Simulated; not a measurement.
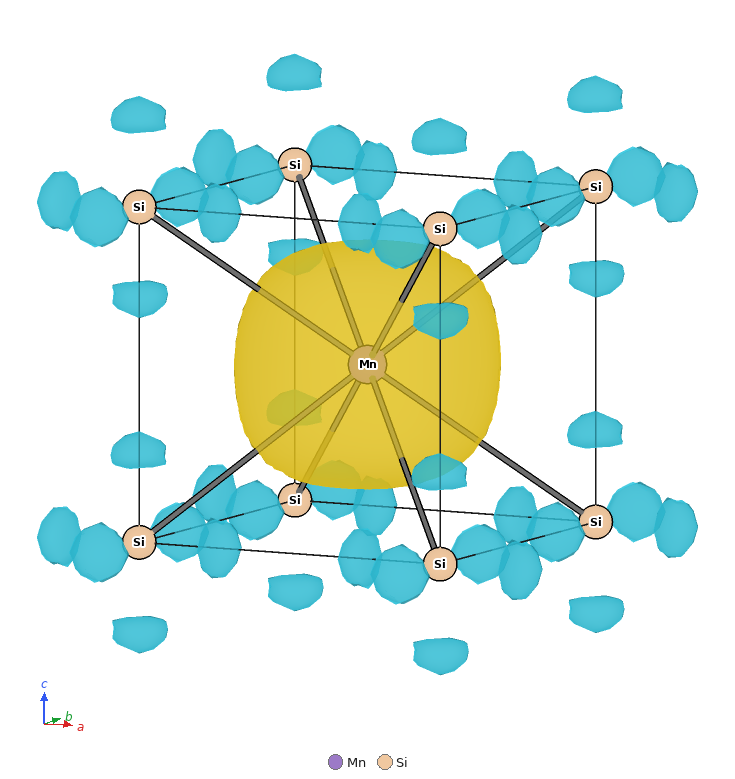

The picture shows: MnSi. Isosurfaces of the magnetisation density (up minus down) at +0.04 (yellow) and −0.04 e/Å³ (cyan), seen at an oblique angle. Sticks mark near contacts.

Space group Pm-3m; a cell that goes back to a database of computed crystals (as listed there, or changed since), not necessarily the ambient phase; a generated structure, not necessarily the stable one; spin-polarised.

Theory: Kohn-Sham DFT of a periodic cell, PBE0, built-in PAW.

In a PAW calculation such maps are meaningful between the atoms, not at the nuclei.

```yaml
crystal:
  lattice:
    - [2.93756, 0.00000, 0.00000]
    - [0.00000, 2.93756, 0.00000]
    - [0.00000, 0.00000, 2.93756]
  atoms:
    - { symbol: Mn, position: [0.50000, 0.50000, 0.50000] }
    - { symbol: Si, position: [0.00000, 0.00000, 0.00000] }
```

**Describe the spin distribution.**

The largest spin moments sit on Mn: +3.1 μB in one cell of 2 atoms, with smaller moments on other sites: Si (up to −0.18 μB): parallel main moments, as they must be, since the calculation's own cell holds one magnetic site. The cell of the calculation (2 atoms) carries 2.9 μB of net spin moment.

Timing: the PBE0 cell relaxation behind this (2 atoms in its input) needed 70 s (wall time) on one NVIDIA H100 GPU, with 2 threads of AMD EPYC 7R13 (Zen 3). The host was shared, so the time is rough. The program was a development build.
